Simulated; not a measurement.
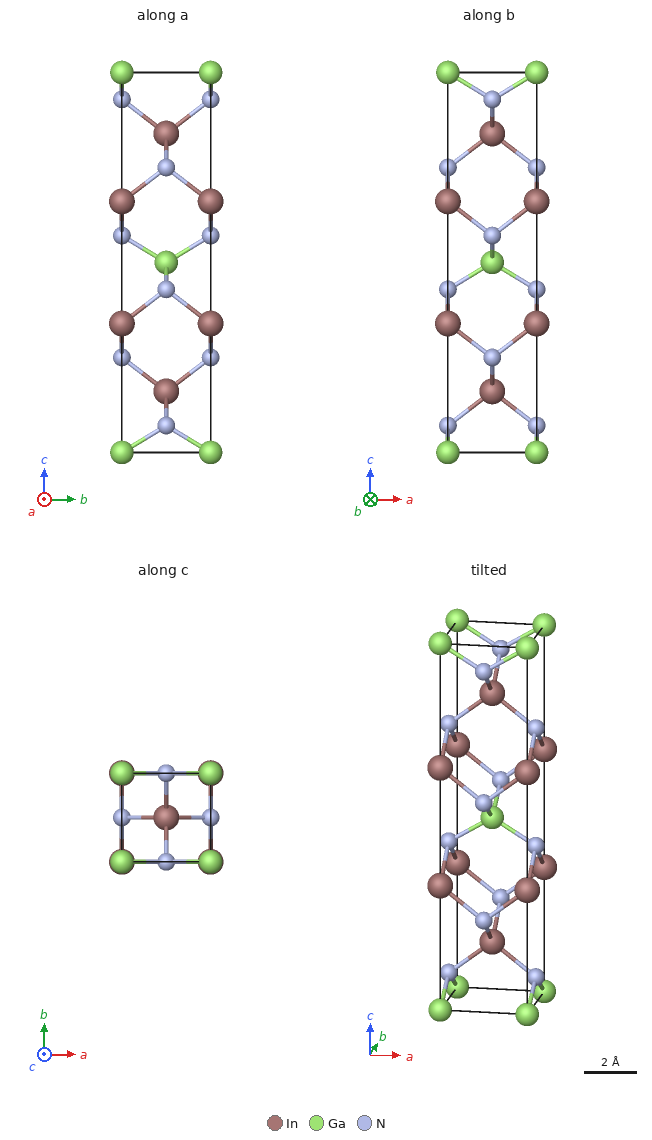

The image is a ball-and-stick drawing of a crystal, viewed along the a axis, along the b axis, along the c axis and slightly off an axis. The wireframe shows the conventional unit cell.

Lattice parameters: a = 3.439 Å, b = 3.439 Å, c = 14.738 Å, α = 90.00°, β = 90.00°, γ = 90.00°.

Question: Write the structure as a table of Wyckoff sites, with free fractional coordinates to two decimals.

Answer: Space group I-4m2 (No. 119).
```
atom  site     x     y     z
  In    4e  0.00  0.00  0.34
  Ga    2a  0.00  0.00  0.00
   N    2d  0.50  0.00  0.25
   N    4f  0.00  0.50  0.07
```

The structure was taken from a structure type filled with these elements by a generator (whether the compound takes this form wasn't checked). Earlier steps of the study may have refined or changed the cell and positions. The program was used for an electronic-structure calculation on it.

Timing: the PBE single point behind this (6 atoms in its input) took 2.2 min of wall time on one thread of AMD EPYC 7571, with a peak memory of 0.57 GiB. The host was shared, so the time is rough. The program was a development build.
